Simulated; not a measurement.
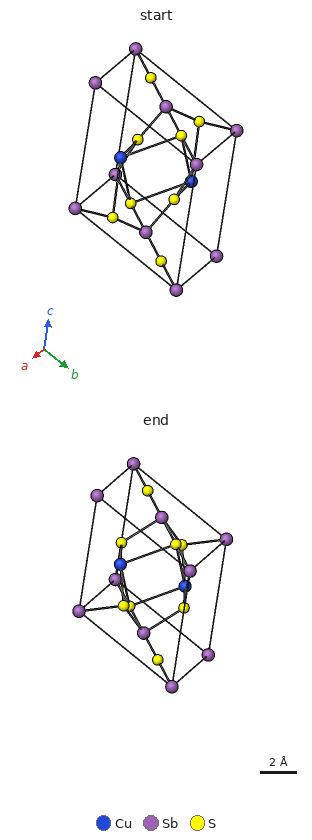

The structure of crystalline CuSbS3 (built on the SrTiO3-140 type type) before (top) and after (bottom) a relaxation, at one scale.

A ball-and-stick model of the cell of the calculation, seen slightly off an axis.

All numbers below come from DFT, PBEsol, plane waves, PAW.

The input:
```yaml
crystal:
  lattice:
    - [-3.68575129, 3.68575129, 5.23614033]
    - [3.68575129, -3.68575129, 5.23614033]
    - [3.68575129, 3.68575129, -5.23614033]
  atoms:
    - { symbol: Cu, position: [0.75, 0.25, 0.5] }
    - { symbol: Cu, position: [0.25, 0.75, 0.5] }
    - { symbol: Sb, position: [0.0, 0.0, 0.0] }
    - { symbol: Sb, position: [0.5, 0.5, 0.0] }
    - { symbol: S, position: [0.77095745, 0.27095745, 0.0419149] }
    - { symbol: S, position: [0.27095745, 0.22904255, 0.5] }
    - { symbol: S, position: [0.72904255, 0.77095745, 0.5] }
    - { symbol: S, position: [0.22904255, 0.72904255, 0.9580851] }
    - { symbol: S, position: [0.75, 0.75, 0.0] }
    - { symbol: S, position: [0.25, 0.25, 0.0] }
kpoints:
  mp_grid: { grid: [4, 4, 4] }
hamiltonian:
  xc: pbesol
scf:
  occupations: { method: fermi_dirac, width: 0.03 }
relax:
  f_tol: 0.01
  cell: {}
  max_steps: 120
output:
  write_density: true
  write_potential: true
  elf: true
  volumetric_format: npy
```

Launched with:
```bash
dft run input.yaml --threads 4 --pin off --max-ram 4608MiB --backend cpu --events-out ev --progress --plain --runs-dir out
```

Question: Describe what moved and what it gained.

Answer: Over 9 accepted moves (12 points after the start) the energy falls by 5.052 eV per cell of the calculation. The largest force component goes from 0.32 to 0.00033 eV/Å. Pressure: −6.85 GPa at the start and −0.01 GPa at the end. The line search rejected the trial steps at points 7, 9 of the run, counted from 0. At 1 point the geometry stayed and the basis and grid were re-selected for the new cell (energy shift of 10.5 meV per cell of the calculation at most each time). The largest moves relative to the cell, 1.07 Å, are those of S5, S6, S7 and S8. S6 goes along [1 −1 0]. Cu and Sb stay in place. Cell: a = b = c 7.388 → 6.807 Å (−7.9 %), α 120.2° → 120.6°, β 120.2° → 120.6°, γ 89.7° → 89.0°. Volume −22.3 %. Among the contacts that change: S5–S8 4.775 → 2.240 Å, Cu1–S5 3.543 → 2.674 Å, Cu1–S10 3.686 → 3.373 Å, Sb3–S10 2.618 → 2.428 Å. Bond angles that change, for instance: Sb3–S8–Sb4 170.4° → 124.1°. The space group stays I4/mcm (No. 140). The run took 63 s on 4 threads of Arm Neoverse V1 (shared host), peak memory 0.89 GiB.
